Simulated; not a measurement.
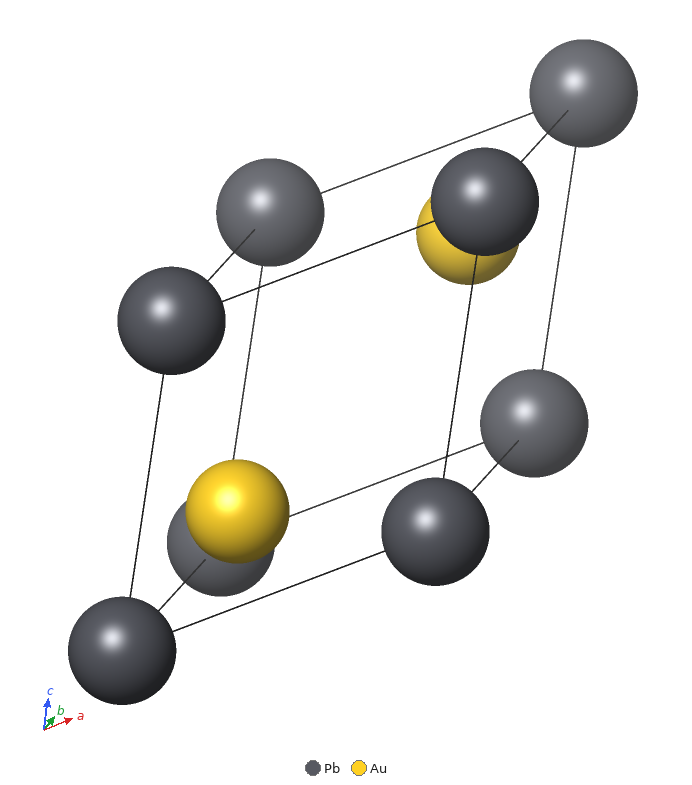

An orthographic spheres-only view of the structure, slightly off an axis. The simulation cell is drawn as a box.

```
CELL_PARAMETERS angstrom
0.00000 3.47768 3.47768
3.47768 0.00000 3.47768
3.47768 3.47768 0.00000
ATOMIC_POSITIONS crystal
Pb 0.00000 0.00000 0.00000
Au 0.25000 0.25000 0.25000
Au 0.75000 0.75000 0.75000
```

Setup: DFT, PAW plane waves, PBE; plane waves up to 420 eV, a 6×6×6 grid in reciprocal space, Methfessel-Paxton smearing of 0.023 eV, no spin polarisation.

> Predict the Bader charges.

Pb +0.72 e; Au -0.36 e.

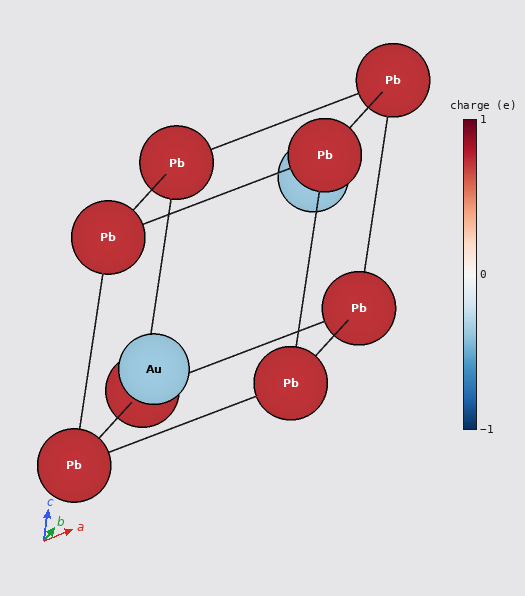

The atoms coloured by those charges.

Shown is a generated cell, made by putting these elements into a known structure type (the compound may or may not exist in this form), as it stood before any relaxation. The program was used for an electronic-structure calculation on it.

The run behind this (3 atoms in its input) took 14 s of wall time on one thread (processor not recorded). The program was a development build.
